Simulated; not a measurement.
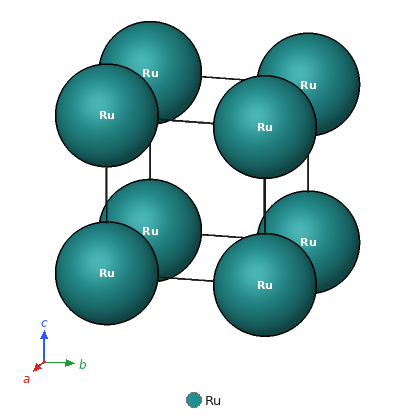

Drawn in the spheres-only manner and seen slightly off an axis. The lines enclose the conventional unit cell; boundary atoms appear with their images.

### What is the number of atoms per cell?

1 (ruthenium), counting shared atoms by their share.

### What kind of lattice is this?

Primitive cubic.

### Which of the 230 space groups is it?

Pm-3m (No. 221), with Ru on 1a.

### What structure family is shown?

Simple cubic (α-Po type).

The model was built from a textbook structure type filled with this element (whether it is the usual form wasn't checked). The structure drawn was relaxed with the program, DFT PBEsol, scalar-relativistic, plane waves, PAW.

The PBEsol cell relaxation behind this took 8.8 s of wall time on one thread (processor not recorded). The program was a development build.
